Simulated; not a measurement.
**Geometry relaxation of Ni (part 1 of 2)**

The run: geometry relaxation of Ni (P6₃/mmc, 2 atoms in the cell). Method and program: DFT, PBE, PAW with the program's default frozen-core files, scalar-relativistic, no spin polarisation.

Its volume is 0.45 times that of the source entry. It belongs to a series of runs on one base structure; here: shape and atoms relaxed at 0.45 of the volume.

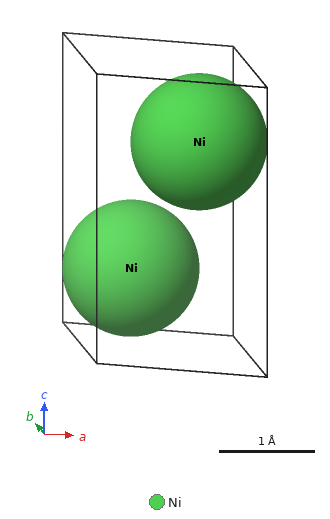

Figure 1. The input geometry (spheres-only view of the cell of the calculation, seen slightly off an axis).

## Results in brief

```tsv
quantity	value
outcome	converged
space group (tolerance 0.01 Å)	P6₃/mmc (194)
electrons treated	36
free energy	−11660.6932 eV
Fermi energy	46.022 eV
pressure	1048.45 GPa
final volume	9.78 Å³
largest force (length of the vector) at the end	under 0.001 eV/Å
final cell	a = 1.900 Å, b = 1.900 Å, c = 3.130 Å, α = 90.00°, β = 90.00°, γ = 120.00°
hardware	1 thread of Intel Xeon (Sapphire Rapids), 64 GiB of memory available, shared host
wall time	13 s
peak memory	0.4 GiB
```

## Notes

The run has no spin polarisation, so a magnetic state may lie lower. The cell is under a pressure of 1048 GPa at this level, so it is not at its volume of zero pressure.

## Input
```yaml
crystal:
  lattice:
    - [1.8984047375, 0.0, 0.0]
    - [-0.9492023688, 1.6440667293, 0.0]
    - [0.0, 0.0, 3.1340453456]
  atoms:
    - { symbol: Ni, position: [0.3333333333, 0.6666666667, 0.25] }
    - { symbol: Ni, position: [0.6666666667, 0.3333333333, 0.75] }
kpoints:
  mp_grid: { grid: [17, 17, 10] }
scf:
  occupations: { method: fermi_dirac, width: 0.05 }
hamiltonian:
  xc: pbe
  pseudopotentials: { kind: paw }
output:
  forces: true
  stress: true
  write_density: true
  write_potential: true
  elf: true
  volumetric_format: npy
relax:
  f_tol: 0.005
  max_steps: 30
  cell: { stress_tol: 0.64, fix: [volume] }
```

Launch command:
```bash
dft run input.yaml --threads 1 --pin off --max-ram 2048MiB --backend cpu --events-out ev --progress --plain --runs-dir out
```

## Log
```
Engine: dft, x86_64-unknown-linux-gnu
Pseudopotentials: kind: paw
Pseudopotential: Ni, paw, valence charge 18, recommended cutoff 420 eV (normal), Ni.paw
Functional definition: PBE
  parameter kappa = 0.804
  parameter beta = 0.06672455060314922
  exchange = pbe_x(kappa = kappa, mu = beta*pi^2/3)
  correlation = pbe_c(beta = beta)
Crystal: 2 atoms, lattice volume = 9.782 Å³
Basis set: ecut = 420 eV, 197 PW (Γ), exchange–correlation on 30×30×48 points (8 copies of the dense FFT grid, shifted against one another)
Bands: 22, of which v1, the nominal top of the filled ones, is band 18 counted from 1 (17 counted from 0)
Symmetry: 24 space group operations
Space group: P63/mmc (ITA 194), of the structure as read, at distance tolerance 2.1e-5 Å
k-points: 198 of 2890
Non-local potential: Ni, projectors of the file, l = 0: 3, l = 1: 2, l = 2: 3, l = 3: 1
PAW form: soft (Blöchl's): semilocal exchange-correlation on the pseudo side does not see the compensation charge
PAW one-centre angular grid: Ni, 590 points (default); XC on 64 Gauss nodes
Initial density: superposition of atomic densities (neutral atoms: chi_scale 0, normalization atom), corrected by the library's trained network
Initial wavefunctions: pseudopotential atomic-orbital guess
Functional: x = pbe(κ = 0.804, μ = 0.2195149727645171), c = pbe(β = 0.06672455060314922)
SCF iter   1: F=—  HF=-13458.285610 eV  |F-HF|=—  |Δ(HF+E_count)|=         —  Δρ=7.24e0  dr2=2.20e3  ethr=1.77e-3  ⟨swp⟩=15.9  Hψ=43468  notcnv=0
preconditioner: auto → none  [insulator: Δε(μ)=55.132 eV  Ē_g=92.411 eV  σ=0.050 eV  W_gap=1.00  n_scr=2 (ndim 8)  ℏωp=58.2 eV  f_vac=0.216  D(μ)=0.00/eV (n_scr^D=0)  ε∞_Penn≈1.4]
SCF iter   2: F=—  HF=-11862.384951 eV  |F-HF|=—  |Δ(HF+E_count)|=    1.60e3  Δρ=3.17e0  dr2=4.04e2  ethr=1.77e-3  ⟨swp⟩=16.0  Hψ=27401  notcnv=0  defer=281
SCF iter   3: F=—  HF=-11672.136381 eV  |F-HF|=—  |Δ(HF+E_count)|=    1.90e2  Δρ=1.61e0  dr2=1.08e2  ethr=1.77e-3  ⟨swp⟩=11.3  Hψ=26281  notcnv=0  defer=68
SCF iter   4: F=—  HF=-11715.413751 eV  |F-HF|=—  |Δ(HF+E_count)|=    4.33e1  Δρ=1.87e0  dr2=1.50e2  ethr=1.77e-3  ⟨swp⟩=9.7  Hψ=22815  notcnv=0  defer=139
SCF iter   5: F=—  HF=-11661.070163 eV  |F-HF|=—  |Δ(HF+E_count)|=    5.43e1  Δρ=1.33e-1  dr2=7.96e-1  ethr=1.77e-3  ⟨swp⟩=9.9  Hψ=20773  notcnv=0  defer=78
SCF iter   6: F=—  HF=-11660.874081 eV  |F-HF|=—  |Δ(HF+E_count)|=   1.96e-1  Δρ=1.14e-1  dr2=6.15e-1  ethr=1.77e-3  ⟨swp⟩=3.3  Hψ=7155  notcnv=0  defer=3
SCF iter   7: F=—  HF=-11660.771197 eV  |F-HF|=—  |Δ(HF+E_count)|=   1.03e-1  Δρ=9.40e-2  dr2=3.98e-1  ethr=1.71e-3  ⟨swp⟩=2.2  Hψ=6667  notcnv=0
SCF iter   8: F=—  HF=-11660.696703 eV  |F-HF|=—  |Δ(HF+E_count)|=   7.45e-2  Δρ=2.26e-2  dr2=2.22e-2  ethr=1.11e-3  ⟨swp⟩=2.7  Hψ=5377  notcnv=0  defer=3
SCF iter   9: F=—  HF=-11660.693017 eV  |F-HF|=—  |Δ(HF+E_count)|=   3.69e-3  Δρ=3.40e-3  dr2=4.70e-4  ethr=6.17e-5  ⟨swp⟩=5.1  Hψ=9290  notcnv=0  defer=14
SCF iter  10: F=—  HF=-11660.693022 eV  |F-HF|=—  |Δ(HF+E_count)|=   5.60e-6  Δρ=4.03e-4  dr2=6.23e-6  ethr=1.31e-6  ⟨swp⟩=3.3  Hψ=8169  notcnv=0  defer=1
SCF iter  11: F=—  HF=-11660.693027 eV  |F-HF|=—  |Δ(HF+E_count)|=   4.34e-6  Δρ=5.99e-5  dr2=1.40e-7  ethr=1.73e-8  ⟨swp⟩=3.8  Hψ=9361  notcnv=0
SCF iter  12: F=-11660.693027 eV  HF=-11660.693027 eV  |F-HF|=6.18e-11  |Δ(HF+E_count)|=   1.68e-7  Δρ=3.03e-6  dr2=3.66e-10  ethr=2.78e-10  ⟨swp⟩=17.5  Hψ=48390  notcnv=0
SCF 1 converged in 12 iterations: F = -11660.693027 eV  dr2 = 3.66e-10
  Residual-converged pass: ⟨swp⟩=1.1  Hψ=5171  notcnv=0  max |occ|·‖R‖ = 7.1e-9 eV (tolerance 1.0e-8 eV)  dr2=3.66e-10  dr2_onsite=6.14e-10  max |Δocc| = 1.0e-10
  greatest PAW one-centre occupation: 1.006 electrons in one spin orbital (limit 2), on the Ni atom at site 1 (counted from 0), in its partial waves of l = 1
relax step   1: F+E_penalty+E_count = -11660.69302680 eV  Δ(F+E_penalty+E_count) = +0.000e0 eV  max|allowed force component| = 6.476e-17 eV/Å  Δτ_max = 0.0000 Å  P = +1048.462 GPa  Ω = 9.782 Å³  fix = [volume]  reactions: volume +1048.462 GPa  (12 SCF iters, accepted)
Initial density: handed on by an earlier stage of this run
Initial wavefunctions: those handed on with the density
iter 1 solved again at ethr=8.42e-9 eV; its pass at ethr=3.10e-3 eV (dr2=3.03e-6 eV) is discarded
SCF iter   1: F=—  HF=-11660.693160 eV  |F-HF|=—  |Δ(HF+E_count)|=         —  Δρ=4.57e-4  dr2=2.75e-6  ethr=8.42e-9  ⟨swp⟩=3.4  Hψ=24376  notcnv=0
preconditioner: auto → none  [metal: Δε(μ)=0.002 eV  Ē_g=18.055 eV  σ=0.050 eV  W_gap=0.01  n_scr=2 (ndim 8)  ℏωp=53.1 eV  f_vac=0.000  D(μ)=3.16/eV (n_scr^D=72)]
SCF iter   2: F=—  HF=-11660.693160 eV  |F-HF|=—  |Δ(HF+E_count)|=   7.40e-9  Δρ=1.17e-4  dr2=1.47e-7  ethr=7.63e-9  ⟨swp⟩=1.0  Hψ=4401  notcnv=0
iter 3 did not close the SCF: its close was put off for the readings that it lacked (scf_convergence_deferred on its scf_iter line)
SCF iter   3: F=-11660.693160 eV  HF=-11660.693160 eV  |F-HF|=8.49e-10  |Δ(HF+E_count)|=   6.16e-8  Δρ=2.45e-5  dr2=7.01e-9  ethr=4.09e-10  ⟨swp⟩=2.7  Hψ=7330  notcnv=0
iter 4 did not close the SCF: its close was put off for the readings that it lacked (scf_convergence_deferred on its scf_iter line)
SCF iter   4: F=-11660.693160 eV  HF=-11660.693160 eV  |F-HF|=6.80e-10  |Δ(HF+E_count)|=   1.15e-9  Δρ=3.74e-6  dr2=5.63e-10  ethr=1.95e-11  ⟨swp⟩=3.3  Hψ=8417  notcnv=0
iter 5 did not close the SCF: its close was put off for the readings that it lacked (scf_convergence_deferred on its scf_iter line)
SCF iter   5: F=-11660.693160 eV  HF=-11660.693160 eV  |F-HF|=0.00e0  |Δ(HF+E_count)|=  1.09e-11  Δρ=6.04e-7  dr2=1.21e-11  ethr=1.56e-12  ⟨swp⟩=3.4  Hψ=8833  notcnv=0
SCF iter   6: F=-11660.693160 eV  HF=-11660.693160 eV  |F-HF|=1.82e-12  |Δ(HF+E_count)|=  3.46e-11  Δρ=6.85e-8  dr2=9.87e-14  ethr=1.00e-12  ⟨swp⟩=10.1  Hψ=32264  notcnv=0
SCF 2 converged in 6 iterations: F = -11660.693160 eV  dr2 = 9.87e-14
  Residual-converged pass: ⟨swp⟩=1.0  Hψ=5155  notcnv=0  max |occ|·‖R‖ = 7.1e-9 eV (tolerance 1.0e-8 eV)  dr2=9.87e-14  dr2_onsite=7.36e-14  max |Δocc| = 9.7e-12
relax step   2: F+E_penalty+E_count = -11660.69315994 eV  Δ(F+E_penalty+E_count) = -1.331e-4 eV  max|allowed force component| = 1.388e-17 eV/Å  Δτ_max = 0.0000 Å  P = +1048.452 GPa  Ω = 9.782 Å³  energy of the carried Pulay correction = -5.502e-6 eV  fix = [volume]  reactions: volume +1048.452 GPa  (6 SCF iters, dr2 threshold 2.00e-7 eV, accepted)
iter 1 solved again at ethr=7.72e-9 eV; its pass at ethr=3.10e-3 eV (dr2=2.78e-6 eV) is discarded
SCF iter   1: F=—  HF=-11660.693198 eV  |F-HF|=—  |Δ(HF+E_count)|=         —  Δρ=4.38e-4  dr2=2.53e-6  ethr=7.72e-9  ⟨swp⟩=3.4  Hψ=24235  notcnv=0
preconditioner: auto → none  [metal: Δε(μ)=0.004 eV  Ē_g=18.054 eV  σ=0.050 eV  W_gap=0.02  n_scr=2 (ndim 8)  ℏωp=53.1 eV  f_vac=0.000  D(μ)=3.16/eV (n_scr^D=72)]
SCF iter   2: F=—  HF=-11660.693198 eV  |F-HF|=—  |Δ(HF+E_count)|=   1.25e-7  Δρ=1.12e-4  dr2=1.36e-7  ethr=7.02e-9  ⟨swp⟩=1.0  Hψ=4399  notcnv=0
iter 3 did not close the SCF: its close was put off for the readings that it lacked (scf_convergence_deferred on its scf_iter line)
SCF iter   3: F=-11660.693198 eV  HF=-11660.693198 eV  |F-HF|=8.26e-10  |Δ(HF+E_count)|=   5.73e-8  Δρ=2.34e-5  dr2=6.42e-9  ethr=3.77e-10  ⟨swp⟩=2.7  Hψ=7327  notcnv=0
iter 4 did not close the SCF: its close was put off for the readings that it lacked (scf_convergence_deferred on its scf_iter line)
SCF iter   4: F=-11660.693198 eV  HF=-11660.693198 eV  |F-HF|=6.73e-10  |Δ(HF+E_count)|=  9.53e-10  Δρ=3.72e-6  dr2=5.57e-10  ethr=1.78e-11  ⟨swp⟩=3.4  Hψ=8398  notcnv=0
iter 5 did not close the SCF: its close was put off for the readings that it lacked (scf_convergence_deferred on its scf_iter line)
SCF iter   5: F=-11660.693198 eV  HF=-11660.693198 eV  |F-HF|=0.00e0  |Δ(HF+E_count)|=  9.09e-11  Δρ=5.96e-7  dr2=1.18e-11  ethr=1.55e-12  ⟨swp⟩=3.4  Hψ=8878  notcnv=0
SCF iter   6: F=-11660.693198 eV  HF=-11660.693198 eV  |F-HF|=1.82e-12  |Δ(HF+E_count)|=  1.09e-11  Δρ=6.12e-8  dr2=1.04e-13  ethr=1.00e-12  ⟨swp⟩=10.4  Hψ=32041  notcnv=0
SCF 3 converged in 6 iterations: F = -11660.693198 eV  dr2 = 1.04e-13
  Residual-converged pass: ⟨swp⟩=1.0  Hψ=5159  notcnv=0  max |occ|·‖R‖ = 7.1e-9 eV (tolerance 1.0e-8 eV)  dr2=1.04e-13  dr2_onsite=4.98e-14  max |Δocc| = 9.0e-12
relax step   3: F+E_penalty+E_count = -11660.69319829 eV  Δ(F+E_penalty+E_count) = -3.835e-5 eV  max|allowed force component| = 1.110e-16 eV/Å  Δτ_max = 0.0000 Å  P = +1048.446 GPa  Ω = 9.782 Å³  energy of the carried Pulay correction = -1.076e-5 eV  fix = [volume]  reactions: volume +1048.446 GPa  (6 SCF iters, dr2 threshold 2.00e-7 eV, accepted)
Initial wavefunctions: pseudopotential atomic-orbital guess (no wavefunctions were taken with the density)
iter 1 solved again at ethr=4.00e-8 eV; its pass at ethr=3.10e-3 eV (dr2=1.44e-5 eV) is discarded
SCF iter   1: F=—  HF=-11660.693186 eV  |F-HF|=—  |Δ(HF+E_count)|=         —  Δρ=8.77e-6  dr2=7.15e-10  ethr=4.00e-8  ⟨swp⟩=5.6  Hψ=37229  notcnv=0
eigensolver tolerance schedule: the retry pair's looser diagonalisation over-reported the residual by 20155.22 of it (diagonalisation noise at 0.35 of the residual, at the tolerance the schedule requests for it); recorded, not acted on — ethr = c·dr2/N_el stays at c = 1.0e-1
SCF iter   2: F=—  HF=-11660.693189 eV  |F-HF|=—  |Δ(HF+E_count)|=   2.47e-6  Δρ=4.98e-6  dr2=3.49e-10  ethr=1.99e-12  ⟨swp⟩=7.5  Hψ=18363  notcnv=3
iter 3 did not close the SCF: its close was put off for the readings that it lacked (scf_convergence_deferred on its scf_iter line)
SCF iter   3: F=-11660.693189 eV  HF=-11660.693189 eV  |F-HF|=1.27e-10  |Δ(HF+E_count)|=  5.35e-10  Δρ=1.88e-6  dr2=1.29e-10  ethr=1.00e-12  ⟨swp⟩=3.2  Hψ=7942  notcnv=1
iter 4 did not close the SCF: its close was put off for the readings that it lacked (scf_convergence_deferred on its scf_iter line)
SCF iter   4: F=-11660.693189 eV  HF=-11660.693189 eV  |F-HF|=5.46e-12  |Δ(HF+E_count)|=  2.36e-11  Δρ=3.72e-7  dr2=6.56e-12  ethr=1.00e-12  ⟨swp⟩=2.5  Hψ=6394  notcnv=0
iter 5 did not close the SCF: its close was put off for the readings that it lacked (scf_convergence_deferred on its scf_iter line)
SCF iter   5: F=-11660.693189 eV  HF=-11660.693189 eV  |F-HF|=1.82e-12  |Δ(HF+E_count)|=    0.00e0  Δρ=1.92e-7  dr2=1.72e-12  ethr=1.00e-12  ⟨swp⟩=1.1  Hψ=4376  notcnv=0
iter 6 did not close the SCF: its close was put off for the readings that it lacked (scf_convergence_deferred on its scf_iter line)
SCF iter   6: F=-11660.693189 eV  HF=-11660.693189 eV  |F-HF|=1.82e-12  |Δ(HF+E_count)|=  1.82e-12  Δρ=2.58e-8  dr2=2.36e-14  ethr=1.00e-12  ⟨swp⟩=1.1  Hψ=4386  notcnv=0
SCF iter   7: F=-11660.693189 eV  HF=-11660.693189 eV  |F-HF|=1.82e-12  |Δ(HF+E_count)|=  7.28e-12  Δρ=1.08e-8  dr2=4.77e-15  ethr=1.00e-12  ⟨swp⟩=10.1  Hψ=28379  notcnv=0
SCF 4 converged in 7 iterations: F = -11660.693189 eV  dr2 = 4.77e-15
relax step   4: F+E_penalty+E_count = -11660.69318871 eV  Δ(F+E_penalty+E_count) = +9.582e-6 eV  max|allowed force component| = 9.714e-17 eV/Å  Δτ_max = 0.0000 Å  P = +1048.448 GPa  Ω = 9.782 Å³  fix = [volume]  reactions: volume +1048.448 GPa  stress off target by 1.20e-2 GPa on what of the cell is left free  SCF on the basis re-selected at this cell (its energy is not comparable with the rows above)  (7 SCF iters)
```

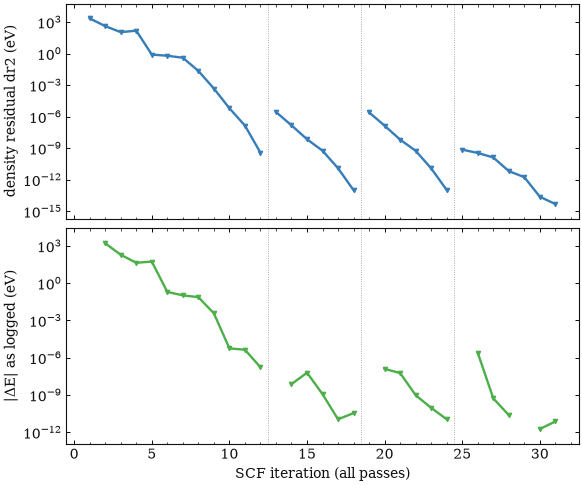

Figure 2. Convergence of the self-consistent field: density residual dr2 and size of the energy change against the SCF iteration. The dotted lines part the SCF passes of the relaxation: geometry steps, rejected trials and re-solves on a re-selected basis. The passes take 12, 6, 6 and 7 iterations.
